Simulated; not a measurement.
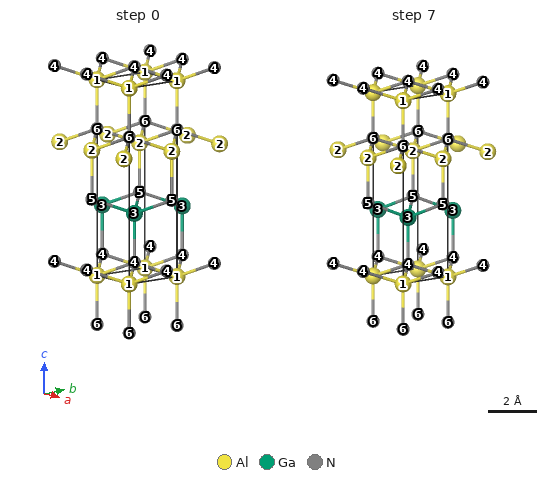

The structure of crystalline Al$_{2}$GaN$_{3}$ (a generated structure, set up in P3m1) (coarse preliminary run) before (left) and after (right) a relaxation, at one scale.

Style: ball-and-stick. Shown: the cell of the calculation, slightly off an axis.

Theory: DFT PBE, scalar-relativistic, plane waves, PAW.

The input:
```yaml
crystal:
  lattice:
    - [3.36243686, 0.0, 0.0]
    - [-1.68121843, 2.91195574, 0.0]
    - [0.0, 0.0, 8.23625459]
  atoms:
    - { symbol: Al, position: [0.0, 0.0, 0.0] }
    - { symbol: Al, position: [0.33333333, 0.66666667, 0.66666667] }
    - { symbol: Ga, position: [0.66666667, 0.33333333, 0.33333333] }
    - { symbol: "N", position: [0.66666667, 0.33333333, 0.08333333] }
    - { symbol: "N", position: [0.33333333, 0.66666667, 0.41666667] }
    - { symbol: "N", position: [0.0, 0.0, 0.75] }
basis:
  ecutwfc: 420
kpoints:
  mp_grid: { grid: [6, 6, 2] }
hamiltonian:
  xc: pbe
scf:
  occupations: { method: gaussian, width: 0.1 }
  lower_state_search: "off"
output:
  forces: true
  stress: true
  eigenvalues: true
relax:
  adjacent_minimum: "off"
  f_tol: 0.04
  max_steps: 70
  cell: { stress_tol: 0.4 }
```

Command:
```bash
dft run input.yaml --threads 1 --pin off --max-ram 2560MiB --backend cpu --events-out ev --progress --plain --runs-dir out
```

Q: What changed between the two?

A: Over 5 accepted moves (7 points after the start) the energy falls by 226 meV per atom. The largest force component goes from 0.75 to 0.005 eV/Å. Pressure: −24.39 GPa at the start and 0.03 GPa at the end. The SCF was repeated twice at an unchanged geometry on a basis and grid sized afresh for the cell, which shifted the energy by 2.6 meV per atom at most. The largest moves relative to the cell, 0.053 Å, are those of N4 and N5. N4 goes along −c. Largest moves by element: N 0.053 Å, Al 0.023 Å, Ga 0.003 Å. The volume changes by −18.0 %, with a = b 3.362 → 3.148 Å (−6.4 %), c 8.236 → 7.710 Å (−6.4 %). Among the contacts that change: Al2–N5 2.059 → 1.897 Å, Al1–N6 2.059 → 1.909 Å, Al1–N4 2.059 → 1.916 Å, Ga3–N5 2.059 → 1.947 Å. The space group stays P3m1 (No. 156).

The PBE cell relaxation behind this (6 atoms in its input) took 24 s of wall time on one thread of Arm Neoverse V1, with a peak memory of 0.36 GiB. The host was shared, and the program was a development build.
